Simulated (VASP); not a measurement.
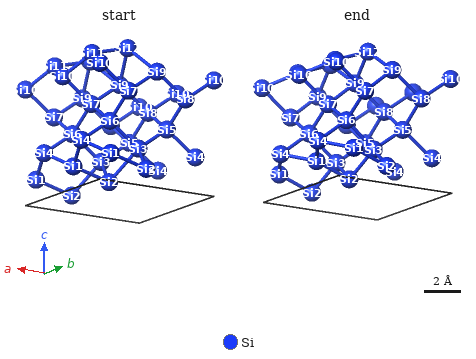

The structure of a slab of composition Si before (left) and after (right) a relaxation, at one scale.

Style: ball-and-stick. Shown: the 1 × 2 repeat of the cell, outlined in the plane, without the vacuum, from a free direction.

The run lets the atoms move in a fixed cell.

Computed with VASP 6.6.1, Kohn-Sham DFT of a periodic cell, PBE, VASP PAW PBE potentials, recommended.

The input:
```
PREC     = Accurate       # precision mode
ENCUT    = 520            # plane-wave cutoff, eV
EDIFF    = 1E-6           # SCF threshold, eV
ISMEAR   = 0              # smearing method
SIGMA    = 0.03           # smearing width, eV
LREAL    = F              # projectors in reciprocal space
LASPH    = T              # aspherical terms in the spheres
NELM     = 120            # most SCF steps
ALGO     = Fast           # electronic algorithm
ISIF     = 2              # what is computed and relaxed
LWAVE    = F              # write WAVECAR
LCHARG   = F              # write CHGCAR
LDIPOL   = T            
IDIPOL   = 3            
DIPOL    = 0.5 0.5 0.500
GGA      = PE             # functional
IBRION   = 2              # ionic algorithm
NSW      = 90             # ionic steps
EDIFFG   = -0.01          # ionic threshold
ISYM     = 0            
KPAR     = 4
```

Command:
```bash
cat potpaw_PBE.64/Si/POTCAR > POTCAR
mpirun -np 4 vasp_std > vasp.out
```

**Summarise the run.**

The largest moves relative to the structure's centre, 0.49 Å, are those of Si1 and Si11. Si1 goes at 45° to the normal (+c side). The cell stays as it was. Among the contacts that change: Si1–Si6 3.317 → 2.942 Å, Si2–Si3 2.641 → 2.408 Å, Si11–Si12 2.480 → 2.344 Å, Si3–Si5 2.356 → 2.412 Å. Bond angles that change, for instance: Si1–Si4–Si6 90.6° → 76.5°, Si3–Si2–Si3 93.5° → 106.0°, Si10–Si11–Si12 114.4° → 124.0°. The energy falls by 1.212 eV per cell of the calculation in 29 geometry steps. Largest force component: 1.1 eV/Å at the start, 0.0073 eV/Å at the end.

The PBE relaxation behind this (12 atoms in its input) took 24 min (wall time) on 4 MPI ranks of AMD EPYC 9R14 (Zen 4). The host was shared with other jobs, which can slow a run.
